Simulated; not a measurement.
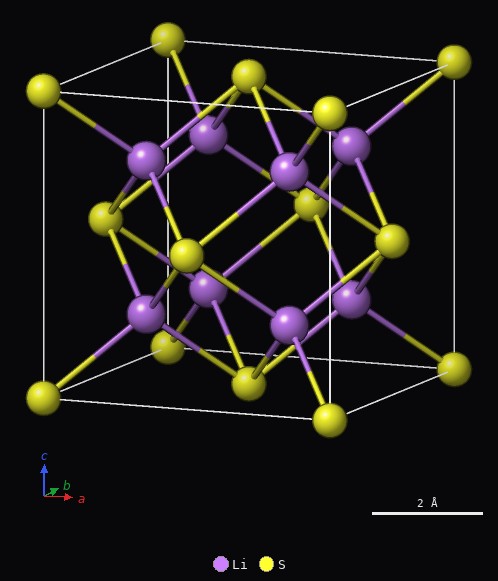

Normal modes of solid Li$_{2}$S (a generated structure), space group Fm-3m (No. 225), at the zone centre. A ball-and-stick model of the conventional cell (4 times the calculation's cell), seen slightly off an axis. Lengths and directions refer to the drawn axes.

Method: DFT PBE, scalar-relativistic, plane waves, PAW. (plane-wave cutoff 420 eV; k-point mesh 8 × 8 × 8; occupations fixed; no spin polarisation)

Frequencies are those without the non-analytic (LO–TO) term.

**Give the spectrum at this point.**

The calculation's cell holds 3 atoms, so there are 6 optical modes, in 2 levels. The optical modes span T₁u + T₂g. No level is unstable.

```csv
level,symmetry,frequency (cm⁻¹),activity
1,T₁u,319,infrared-active
2,T₂g,372,Raman-active
```

The displacement patterns (one member of each degenerate set):

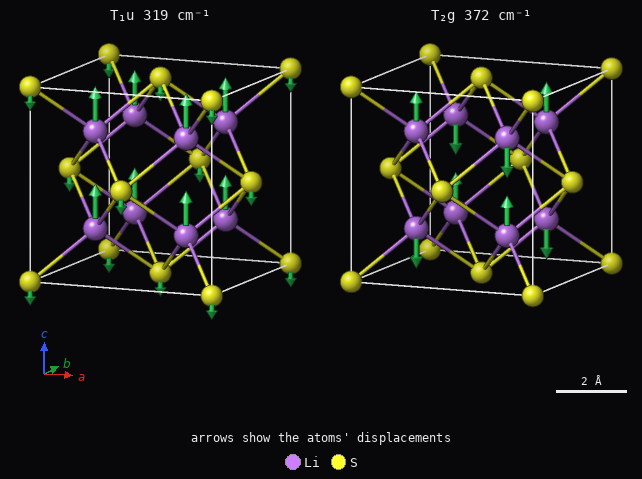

The PBE phonon run behind this took 61 s of wall time on one thread of Arm Neoverse V2, with a peak memory of 0.59 GiB. The host was shared with other jobs. The program was a development build.
